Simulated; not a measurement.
## GaSb: a changed input and its effect

System: GaSb (4 atoms in the cell).
Method of run 1: DFT, PBE, all-electron PAW with datasets made for the crystal, scalar-relativistic, no spin polarisation.

Text and figures count atoms from 1; the logs count them from 0 in places.

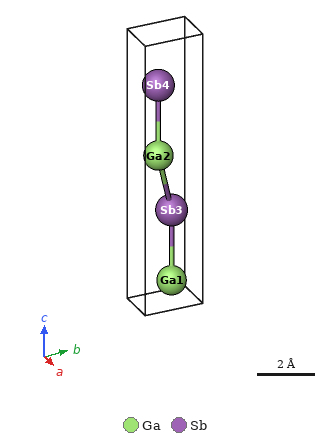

**Figure 1.** The structure as given in the input (ball-and-stick view of the cell of the calculation, seen slightly off an axis; atoms are numbered from 1 in the order of the input).

### Input, run 1
```yaml
crystal:
  lattice:
    - [2.7921069402, 0.0, 0.0]
    - [-1.3960534701, 2.4180355403, 0.0]
    - [0.0, 0.0, 9.7676967525]
  atoms:
    - { symbol: Ga, position: [0.3333333333, 0.6666666667, 0.0576392038] }
    - { symbol: Ga, position: [0.6666666667, 0.3333333333, 0.5576392038] }
    - { symbol: Sb, position: [0.3333333333, 0.6666666667, 0.3183607962] }
    - { symbol: Sb, position: [0.6666666667, 0.3333333333, 0.8183607962] }
kpoints:
  mp_grid: { grid: [9, 9, 5] }
scf:
  occupations: { method: fermi_dirac, width: 0.05 }
hamiltonian:
  xc: pbe
  pseudopotentials: { kind: all_electron, datasets: crystal }
output:
  forces: true
  stress: true
  eigenvalues: true
```

Launched with:
```bash
dft run input.yaml --threads 1 --pin off --max-ram 3072MiB --backend cpu --events-out ev --progress --plain --runs-dir out
```

Hardware: 1 thread of Intel Xeon (Sapphire Rapids), 64 GiB of memory available, shared host.

### Output, shortened to warnings, some set-up lines, iterations and results (run 1)
```
Basis set: ecut = 300 eV, 747 PW (Γ), exchange–correlation on 32×32×120 points (8 copies of the dense FFT grid, shifted against one another)
Symmetry: 12 space group operations
k-points: 36 of 405 (time reversal used)
Initial density: superposition of atomic densities (neutral atoms: chi_scale 0, normalization atom)
[...]
SCF iter   1: F=—  HF=-458531.890841 eV  |F-HF|=—  |Δ(HF+E_count)|=         —  Δρ=2.22e-2  dr2=3.92e-1  ethr=7.31e-4  ⟨swp⟩=4.5  Hψ=6311  notcnv=0
SCF iter   2: F=—  HF=-458531.831188 eV  |F-HF|=—  |Δ(HF+E_count)|=   5.97e-2  Δρ=1.55e-2  dr2=2.14e-1  ethr=7.00e-4  ⟨swp⟩=2.2  Hψ=2452  notcnv=0  defer=4
SCF iter   3: F=—  HF=-458531.769741 eV  |F-HF|=—  |Δ(HF+E_count)|=   6.14e-2  Δρ=4.54e-3  dr2=2.32e-2  ethr=3.81e-4  ⟨swp⟩=3.1  Hψ=2917  notcnv=0  defer=1
SCF iter   4: F=—  HF=-458531.765634 eV  |F-HF|=—  |Δ(HF+E_count)|=   4.11e-3  Δρ=1.55e-3  dr2=4.05e-3  ethr=4.14e-5  ⟨swp⟩=3.1  Hψ=2704  notcnv=0  defer=1
SCF iter   5: F=—  HF=-458531.763941 eV  |F-HF|=—  |Δ(HF+E_count)|=   1.69e-3  Δρ=2.61e-4  dr2=8.68e-5  ethr=1.70e-7  ⟨swp⟩=2.7  Hψ=5856  notcnv=0
SCF iter   6: F=—  HF=-458531.763678 eV  |F-HF|=—  |Δ(HF+E_count)|=   2.63e-4  Δρ=3.18e-4  dr2=1.03e-4  ethr=1.55e-7  ⟨swp⟩=3.0  Hψ=2862  notcnv=0
SCF iter   7: F=—  HF=-458531.763643 eV  |F-HF|=—  |Δ(HF+E_count)|=   3.53e-5  Δρ=9.25e-5  dr2=1.07e-5  ethr=1.55e-7  ⟨swp⟩=3.0  Hψ=2412  notcnv=0
SCF iter   8: F=—  HF=-458531.763640 eV  |F-HF|=—  |Δ(HF+E_count)|=   2.46e-6  Δρ=1.94e-5  dr2=3.12e-7  ethr=1.92e-8  ⟨swp⟩=3.0  Hψ=2795  notcnv=0
SCF iter   9: F=-458531.763640 eV  HF=-458531.763640 eV  |F-HF|=3.45e-8  |Δ(HF+E_count)|=   1.32e-7  Δρ=4.68e-6  dr2=3.44e-8  ethr=5.57e-10  ⟨swp⟩=3.1  Hψ=2834  notcnv=0
SCF 1 converged in 9 iterations: F = -458531.763642 eV  dr2 = 3.44e-8
  Residual-converged pass: ⟨swp⟩=3.0  Hψ=2422  notcnv=0  max |occ|·‖R‖ = 6.6e-6 eV (tolerance 6.7e-6 eV)  dr2=3.33e-8  dr2_onsite=1.15e-8  max |Δocc| = 1.0e-9
SCF converged after 9 iterations
Free energy (F): -458531.763642 eV
Harris-Foulkes:  -458531.763642 eV  (|F-HF|=3.45e-8)
Internal energy: -458531.750995 eV  (E = F + TS)
E sigma→0 (E₀):  -458531.757319 eV
Entropy (-TS):   -0.012646 eV (-3.162 meV/atom)
Past the cutoff: the bands carry plane waves up to 1.75 times it, of which those up to 1.5 times it add -0.000237 eV an atom, each by itself; the spheres take 0.000419 eV an atom off the energy for waves past 1.75 times it
By the cutoff:   a pressure is off by up to 0.009 GPa (1.2 times the spheres' own share and the shells' term, over an atom's volume, and 0.004 GPa: a bound that held against runs at twice the plane waves)
Past the cutoffs: a stress includes 0.0012 GPa for waves and charges beyond them, in addition to the slope of what the spheres take
In the spheres:  the bands' charges fall short by 5.1e-7 e at most (sound up to 1e-3)
Fermi energy:    20.628829 eV
--- Per-component energies (eV) ---
  E_band       = 136.279030
  E_kinetic    = 415.327710
  E_local      = -3541.962886  (includes V_loc(G=0)·N_el)
  E_nonlocal   = -206.576102
  E_hartree    = 1785.480551
  E_xc         = -232.527921
  E_vxc        = -285.374972  (∫ρ·V_xc dr)
  E_paw        = -465609.805019  (= ΣΔE_a)
  E_vpaw       = -15051.038678  (= ΣTr[D̂ρ^β])
  E_ewald      = -6376.629452
  E_smearing   = -0.012646  (= −TS)
  E_closure    = 15234.942123  (closes the sum)
  Σ components = -458531.763642   (vs F -458531.763642, Δ=0.00e0)
  The terms above E_closure are by the made datasets' own strengths, without shells solved beside the bands.
--- Forces (eV/Å), atoms counted from 1 ---
  atom   1  Ga     0.00000000    -0.00000000    -0.00135726
  atom   2  Ga     0.00000000     0.00000000    -0.00135726
  atom   3  Sb     0.00000000    -0.00000000     0.00135967
  atom   4  Sb     0.00000000     0.00000000     0.00135967
  max |Σ_I F_I| component: 4.83e-6 eV/Å
--- Stress (GPa, compression-positive) ---
       51.878974       0.000000       0.000000
        0.000000      51.878974       0.000000
        0.000000       0.000000      51.614502
  P = ⅓ Tr σ = 51.7908 GPa (517.908 kbar)
```

The input of run 2 differs as follows (lines with − go, lines with + come):
```diff
-  pseudopotentials: { kind: all_electron, datasets: crystal }
+  pseudopotentials: { kind: paw }
+basis:
+  ecutwfc: 250
```

Predict how the results change.

The total energies belong to different models, so their difference says nothing on which is more stable or more accurate. The pressure goes from 51.79 to 54.19 GPa. The largest force goes from 0.001 to 0.244 eV/Å. The SCF takes 8 iterations against 9. The plane waves at Γ go from 747 to 601. On the same kind of shared host run 2 took about 0.12 times as long.

### Output, shortened to warnings, some set-up lines, iterations and results (run 2)
```
Warning: basis.ecutwfc = 250 eV is below the records' recommended 420 eV, and the density's cutoff is lower with it unless basis.ecutrho_ratio is high enough to keep the records' density cutoff: compare with a run at a higher cutoff
Basis set: ecut = 250 eV, 601 PW (Γ), exchange–correlation on 30×30×108 points (8 copies of the dense FFT grid, shifted against one another)
Symmetry: 12 space group operations
k-points: 36 of 405 (time reversal used)
Initial density: superposition of atomic densities (neutral atoms: chi_scale 0, normalization atom), corrected by the library's trained network
[...]
SCF iter   1: F=—  HF=-20526.164052 eV  |F-HF|=—  |Δ(HF+E_count)|=         —  Δρ=1.83e-2  dr2=1.02e-1  ethr=1.77e-3  ⟨swp⟩=6.9  Hψ=5027  notcnv=0  defer=3
SCF iter   2: F=—  HF=-20525.803443 eV  |F-HF|=—  |Δ(HF+E_count)|=   3.61e-1  Δρ=1.38e-2  dr2=9.00e-2  ethr=1.81e-4  ⟨swp⟩=2.0  Hψ=2678  notcnv=0  defer=31
SCF iter   3: F=—  HF=-20525.797073 eV  |F-HF|=—  |Δ(HF+E_count)|=   6.37e-3  Δρ=7.22e-3  dr2=3.00e-2  ethr=1.61e-4  ⟨swp⟩=2.0  Hψ=1375  notcnv=0  defer=31
SCF iter   4: F=—  HF=-20525.784848 eV  |F-HF|=—  |Δ(HF+E_count)|=   1.22e-2  Δρ=1.12e-3  dr2=1.78e-3  ethr=5.36e-5  ⟨swp⟩=2.0  Hψ=1519  notcnv=0  defer=31
SCF iter   5: F=—  HF=-20525.784649 eV  |F-HF|=—  |Δ(HF+E_count)|=   1.99e-4  Δρ=4.31e-4  dr2=1.90e-4  ethr=3.18e-6  ⟨swp⟩=2.0  Hψ=1840  notcnv=0  defer=31
SCF iter   6: F=—  HF=-20525.784611 eV  |F-HF|=—  |Δ(HF+E_count)|=   3.76e-5  Δρ=8.01e-5  dr2=9.08e-6  ethr=3.39e-7  ⟨swp⟩=2.9  Hψ=2187  notcnv=0  defer=31
SCF iter   7: F=—  HF=-20525.784607 eV  |F-HF|=—  |Δ(HF+E_count)|=   4.05e-6  Δρ=1.94e-5  dr2=2.90e-7  ethr=1.62e-8  ⟨swp⟩=2.0  Hψ=1416  notcnv=0  defer=31
SCF iter   8: F=-20525.784607 eV  HF=-20525.784607 eV  |F-HF|=3.58e-9  |Δ(HF+E_count)|=   3.68e-8  Δρ=3.38e-6  dr2=9.20e-9  ethr=1.79e-10  ⟨swp⟩=6.6  Hψ=4426  notcnv=0
SCF 1 converged in 8 iterations: F = -20525.784607 eV  dr2 = 9.20e-9
SCF converged after 8 iterations
Free energy (F): -20525.784607 eV
Harris-Foulkes:  -20525.784607 eV  (|F-HF|=3.58e-9)
Internal energy: -20525.771569 eV  (E = F + TS)
E sigma→0 (E₀):  -20525.778088 eV
Entropy (-TS):   -0.013038 eV (-3.259 meV/atom)
Fermi energy:    17.029069 eV
--- Per-component energies (eV) ---
  E_band       = -91.528022
  E_kinetic    = 683.625574
  E_local      = -5519.498887  (includes V_loc(G=0)·N_el)
  E_nonlocal   = 1594.788196
  E_hartree    = 2671.303613
  E_xc         = -429.340140
  E_vxc        = -327.041286  (∫ρ·V_xc dr)
  E_paw        = -13149.964367  (= ΣΔE_a)
  E_vpaw       = -1865.955631  (= ΣTr[D̂ρ^β])
  E_aug_tail   = -0.056108  (compensation charges beyond the density's cutoff)
  E_ewald      = -6376.629452
  E_smearing   = -0.013038  (= −TS)
  E_closure    = -0.000000  (closes the sum)
  Σ components = -20525.784607   (vs F -20525.784607, Δ=0.00e0)
--- Forces (eV/Å), atoms counted from 1 ---
  atom   1  Ga     0.00000000    -0.00000000     0.24426679
  atom   2  Ga     0.00000000     0.00000000     0.24426679
  atom   3  Sb    -0.00000000    -0.00000000    -0.24427791
  atom   4  Sb    -0.00000000     0.00000000    -0.24427791
  max |Σ_I F_I| component: 2.23e-5 eV/Å
--- Stress (GPa, compression-positive) ---
       54.644867       0.000000       0.000000
        0.000000      54.644867       0.000000
        0.000000       0.000000      53.283205
  P = ⅓ Tr σ = 54.1910 GPa (541.910 kbar)
```

### The two runs side by side

| quantity | run 1 | run 2 |
| --- | --- | --- |
| outcome | converged | converged |
| free energy per atom (eV) | −114632.9409 | −5131.4462 |
| energy per atom, smearing taken to zero (eV) | −114632.9393 | −5131.4445 |
| pressure (GPa) | 51.79 | 54.19 |
| largest force (eV/Å) | 0.001 | 0.244 |
| SCF iterations | 9 | 8 |
| irreducible k-points | 36 | 36 |
| plane waves at Γ | 747 | 601 |
| wall time (shared host) | 22 s | 2.7 s |

For run 1: The cell is under a pressure of 52 GPa at this level, so it is not at its volume of zero pressure. For run 2: Warnings: the cutoff is below the recommended one.
